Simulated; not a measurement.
```
CELL_PARAMETERS angstrom
9.21457 0.00000 0.00000
0.00000 9.21457 0.00000
0.00000 0.00000 9.21457
ATOMIC_POSITIONS crystal
Cs 0.25000 0.25000 0.25000
Cs 0.75000 0.75000 0.25000
Cs 0.75000 0.25000 0.75000
Cs 0.25000 0.75000 0.75000
Cs 0.75000 0.25000 0.25000
Cs 0.25000 0.75000 0.25000
Cs 0.25000 0.25000 0.75000
Cs 0.75000 0.75000 0.75000
Cs 0.50000 0.00000 0.00000
Cs 0.00000 0.50000 0.00000
Cs 0.00000 0.00000 0.50000
Cs 0.50000 0.50000 0.50000
Sb 0.00000 0.00000 0.00000
Sb 0.50000 0.50000 0.00000
Sb 0.50000 0.00000 0.50000
Sb 0.00000 0.50000 0.50000
```

Space group Fm-3m; started from the cubic alkali pnictide (D0_3 / full Heusler) prototype, which need not be the ambient phase.

These are results of DFT, PBE, plane waves, PAW, not measurements.

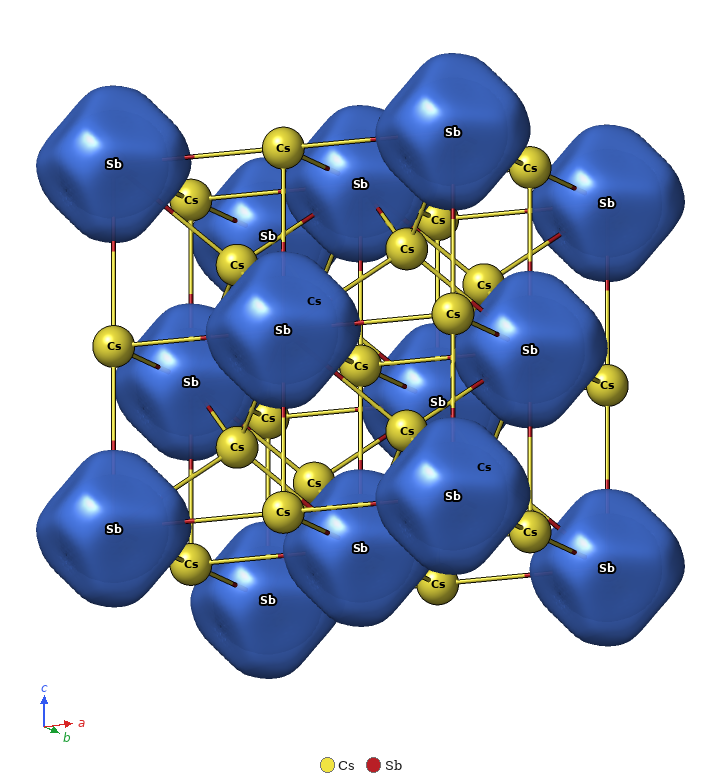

Cs₃Sb. Isosurface of the ELF at 0.65 (blue), seen at an oblique angle. Core shells and regions of very low density are left out. Sticks mark near contacts.

In a PAW calculation such maps are meaningful between the atoms, not at the nuclei.

Identify the bonds, lone pairs and shells in this picture.

The ELF exceeds this value in four regions wrapped around Sb (the valence shell of each), counted in one cell of 16 atoms. Any copies at cell faces, edges or corners count once. Along the contacts the grid gives the following. Cs–Sb (3.99 Å): the ELF peaks at about 0.65 in the valence shell of Sb, 1.4 Å from its nucleus, and drops to about 0.10 between the two atoms; no localised pair shows between them. Cs–Sb (4.61 Å): the ELF peaks at about 0.75 in the valence shell of Sb, 1.6 Å from its nucleus, and drops to about 0.05 between the two atoms (no shared electron pair shows on this line).

Metal or insulator at this level of theory?

It is gapped, with a Kohn–Sham gap of 0.75 eV on the k-point mesh (the band edges may lie off the mesh, which would make the gap smaller).

The PBE single point behind this (4 atoms in its input) took 0.82 s of wall time on 4 threads of AMD EPYC 9R45 (Zen 5), with a peak memory of 0.62 GiB. Launch command: `dft run input.yaml --threads 4 --pin off --max-ram 4608MiB --backend cpu --events-out ev --progress --plain --runs-dir out`. The host was shared with other jobs. The program was a development build.
